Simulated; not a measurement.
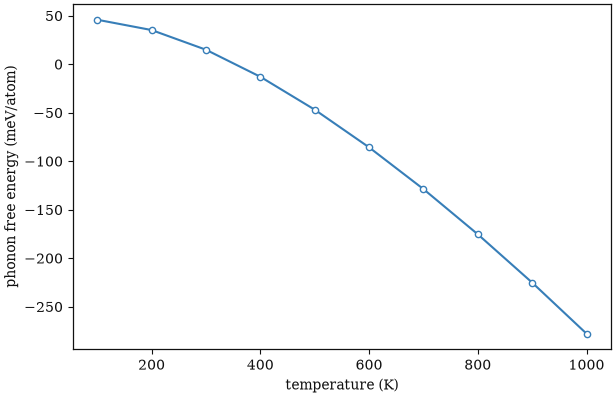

The figure shows the phonon free energy against temperature.

Computed with an electronic-structure code: plane-wave density functional theory, PAW datasets, Gaussian smearing 0.15 eV: harmonic lattice thermodynamics at fixed volume from displacements in the supercell given; kB is Boltzmann's constant. Level: PBEsol, no spin polarisation.

For which of these solids was it computed?
A. ScGa₃, Pm-3m (No. 221), 16.7 Å³/atom
B. SrHg, Pm-3m (No. 221), 30.0 Å³/atom
C. ZrSi, Cmcm (No. 63), 17.2 Å³/atom

Answer. C, ZrSi: phonon free energy from −278 meV/atom to 46 meV/atom. The others give: SrHg, phonon free energy from −613 meV/atom to 0 meV/atom; ScGa₃, phonon free energy from −409 meV/atom to 24 meV/atom.

For ScGa₃, limits of the calculation: a metal or a gap under 0.1 eV, low and unstable modes depend on mesh and smearing.

For SrHg, limits of the calculation: a metal or a gap under 0.1 eV, low and unstable modes depend on mesh and smearing.

For ZrSi, limits of the calculation: a metal or a gap under 0.1 eV, low and unstable modes depend on mesh and smearing.

Timing: 3 timed runs behind this (PBEsol phonon) took 75 s to 11 min of wall time each, on 4 threads of Arm Neoverse V1. Launch command: `dft run input.yaml --threads 4 --pin off --max-ram 8192MiB --backend cpu --events-out ev --progress --plain --runs-dir out`. The hosts were shared with other jobs. The program was a development build.
